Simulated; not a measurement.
## Electronic structure of In₃Ga₆BP₁₀ in real space

Input file:

```
crystal:
  lattice:
    - [2.776862, 2.77783, 5.503063]
    - [-2.792333, -2.788857, 5.516421]
    - [8.337789, -5.557325, 2.74874]
  atoms:
    - { symbol: B, position: [0.2992580133, 0.4980448536, 0.396501428] }
    - { symbol: P, position: [0.5858424916, 0.864987023, 0.6020747224] }
    - { symbol: P, position: [0.4762883919, 0.3963059678, 0.8041724594] }
    - { symbol: P, position: [0.9868276674, 0.8684535721, 0.8071180036] }
    - { symbol: P, position: [0.3560508214, 0.8726959243, 0.0201628615] }
    - { symbol: P, position: [0.7718766902, 0.8684252592, 0.1870035508] }
    - { symbol: P, position: [0.6264474699, 0.4017350468, 0.3980671599] }
    - { symbol: P, position: [0.2027143117, 0.81649267, 0.3908092564] }
    - { symbol: P, position: [0.0964002588, 0.4017571998, 0.5704902906] }
    - { symbol: P, position: [0.8828637269, 0.3732974068, 0.9967088682] }
    - { symbol: P, position: [0.2698550379, 0.3781451569, 0.2297164478] }
    - { symbol: Ga, position: [0.1088168992, 0.5014999909, 0.7906760595] }
    - { symbol: Ga, position: [0.9989960182, 0.0013972754, 0.0019215195] }
    - { symbol: Ga, position: [0.3951230547, 0.9959872534, 0.2109597405] }
    - { symbol: Ga, position: [0.7024561877, 0.5035921684, 0.5918482895] }
    - { symbol: Ga, position: [0.4942070907, 0.5004473338, 0.0162599868] }
    - { symbol: Ga, position: [0.8955709236, 0.5004597923, 0.2034608265] }
    - { symbol: In, position: [0.2033084666, 0.0020697557, 0.5901375822] }
    - { symbol: In, position: [0.5938818162, 0.0034504424, 0.8129448323] }
    - { symbol: In, position: [0.8064388899, 0.0022879044, 0.3919502053] }
basis:
  ecutwfc: 420
kpoints:
  mp_grid: { grid: [4, 4, 3] }
hamiltonian:
  xc: pbe
scf:
  occupations: { method: gaussian, width: 0.02 }
  n_extra_bands: 10
output:
  forces: true
  stress: true
  eigenvalues: true
  populations: true
  dos:
    method: { smearing: { sigma: 0.1, scheme: gaussian } }
    projected: true
    de: 0.02
  write_density: true
  write_potential: true
  elf: true
  volumetric_format: npy
```

Command:

```sh
dft run input.yaml --threads 4 --pin off --max-ram 9216MiB --backend cpu --events-out ev --progress --plain --runs-dir out
```

Below, planes, directions and counts refer to the conventional cell (a = 6.76 Å, b = 6.78 Å, c = 10.39 Å, α = 83.99°, β = 71.02°, γ = 71.10°).

Space group P1; a generated structure, not necessarily the stable one.

Theory: DFT PBE, scalar-relativistic, plane waves, PAW.

Core electrons are frozen (PAW), and the valence fields are smoothed inside the atomic spheres.

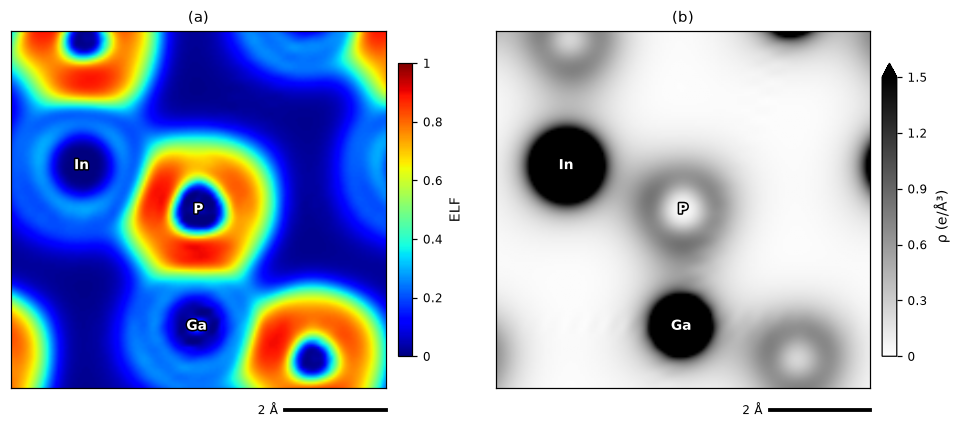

Figure 1. (a) ELF; (b) valence charge density (pseudo) on the (001) plane of the conventional cell.

### Read the bonding off the picture.

- Atoms in the plane: P, Ga and In.
- Atoms just off the plane (P, 0.3 Å away) can leave unmarked features too.
- Ga–P (2.32 Å): the density is about 0.58 e/Å³ at the midpoint; the ELF peaks at about 0.90 in the valence shell of P, 0.8 Å from its nucleus, and is about 0.75 at the midpoint.
- In–P (2.49 Å): ρ at the midpoint is about 0.49 e/Å³; the ELF peaks at about 0.90 in the valence shell of P, 0.8 Å from its nucleus, and is about 0.55 at the midpoint.
- Between the atoms the lowest density in this plane is 0.02 e/Å³.

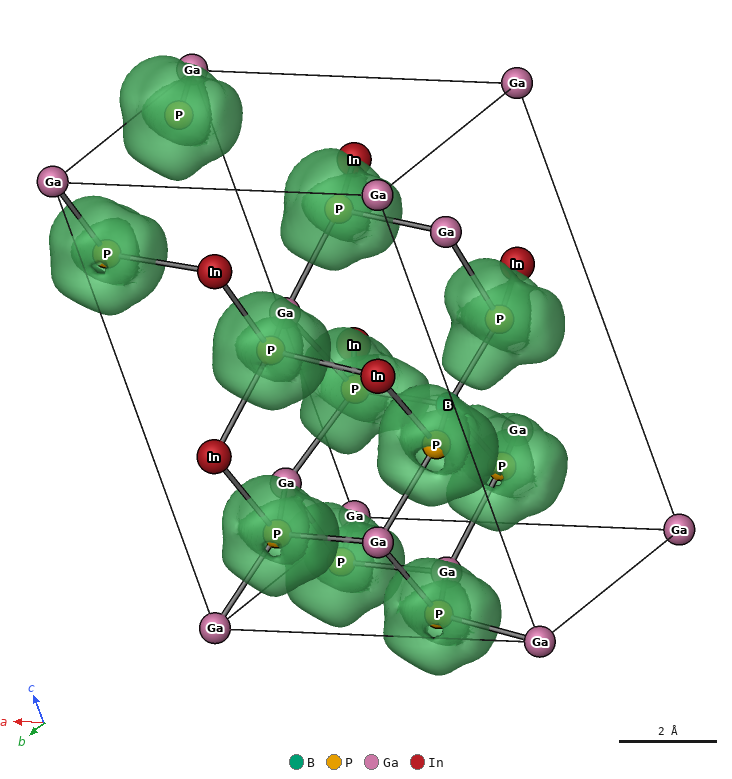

Figure 2. Isosurface of the ELF at 0.7 (green), seen at an oblique angle. Core shells and regions of very low density are left out. Sticks mark near contacts.

### Describe the localisation domains.

The surface consists of ten regions on P in which the atom's valence shell and bonds are merged, counted in one cell of 20 atoms. Any copies at cell faces, edges or corners count once. Profiles from the grid: B–P (2.04 Å): the ELF peaks at about 0.95 between the atoms (a shared electron pair).

### Metal or insulator at this level of theory?

It is gapped, with a Kohn–Sham gap of 0.85 eV on the k-point mesh (the band edges may lie off the mesh, which would make the gap smaller).

The PBE single point behind this (20 atoms in its input) took 56 s of wall time on 4 threads of AMD EPYC 7R43 (Zen 3), with a peak memory of 1.7 GiB. The host was shared, and the program was a development build.
